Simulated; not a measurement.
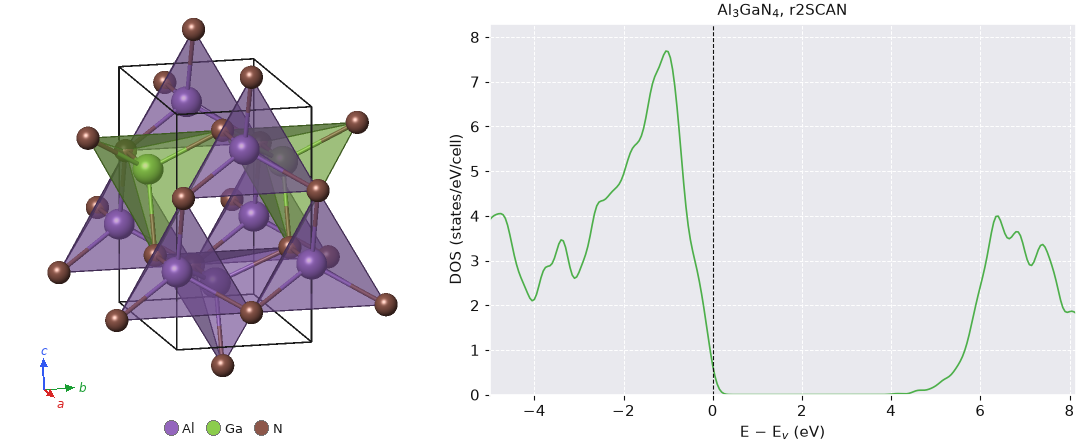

Describe the figure.

Density of states of Al₃GaN₄, space group Pm, 8 atoms in the cell, beside the structure. Computed with an electronic-structure code: DFT, r2SCAN, plane waves, PAW, no spin polarisation, 6×8×6 k mesh, 500 eV cutoff. Energies are counted from the top of the valence band. The curve is built from the levels of the k mesh with Gaussians 0.3 eV wide, which also blur the band edges.

There is a gap; over the k points computed it is 4.15 eV (direct among those points). Within the window shown, the tallest peak of the filled states lies 1.0 eV under the valence-band top, at about 7.7 states per eV and cell.

Run time: the r2SCAN single point behind this (8 atoms in its input) took 14 s of wall time on 4 threads of Arm Neoverse V2. The host was shared, and the program was a development build.
